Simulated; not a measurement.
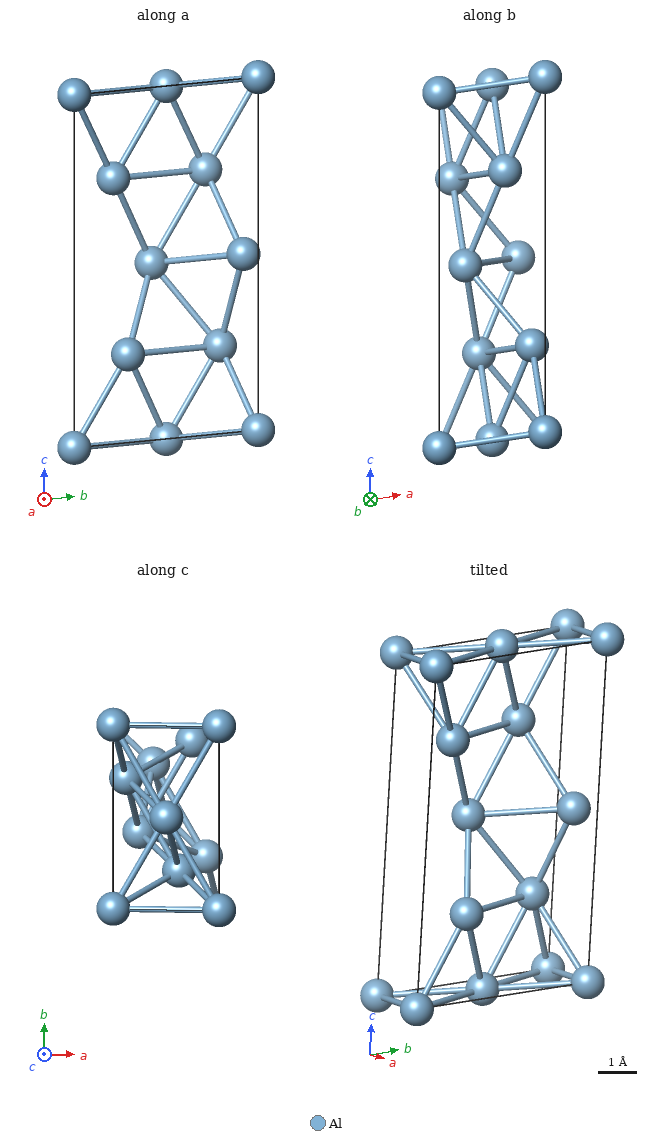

Crystal structure, ball-and-stick style, seen along the a axis, along the b axis, along the c axis and slightly off an axis. The frame is the unit cell; atoms at its boundary are shown with their periodic copies.

Lattice parameters: a = 2.8587 Å, b = 4.9359 Å, c = 9.5316 Å, α = 84.534°, β = 81.499°, γ = 89.998°.

**Write down what is shown as a CIF in P1 with every atom of the cell, with free fractional coordinates to two decimals.**

```cif
data_structure
_symmetry_space_group_name_H-M 'P 1'
_symmetry_Int_Tables_number 1
_cell_length_a 2.8587
_cell_length_b 4.9359
_cell_length_c 9.5316
_cell_angle_alpha 84.534
_cell_angle_beta 81.499
_cell_angle_gamma 89.998
_cell_volume 132.40
loop_
_atom_site_label
_atom_site_type_symbol
_atom_site_fract_x
_atom_site_fract_y
_atom_site_fract_z
_atom_site_occupancy
Al1 Al 0.00 0.00 0.00 1
Al2 Al 0.50 0.50 0.00 1
Al3 Al 0.12 0.71 0.75 1
Al4 Al 0.62 0.21 0.75 1
Al5 Al 0.75 0.92 0.50 1
Al6 Al 0.25 0.42 0.50 1
Al7 Al 0.38 0.79 0.25 1
Al8 Al 0.88 0.29 0.25 1
```

The starting point was a structure type filled with this element by a generator (whether the element takes this form wasn't checked). Relaxation method: unnamed code, DFT PBE, scalar-relativistic, plane waves, PAW.

The PBE cell relaxation behind this (8 atoms in its input) took 87 s on one thread (processor not recorded). The program was a development build.
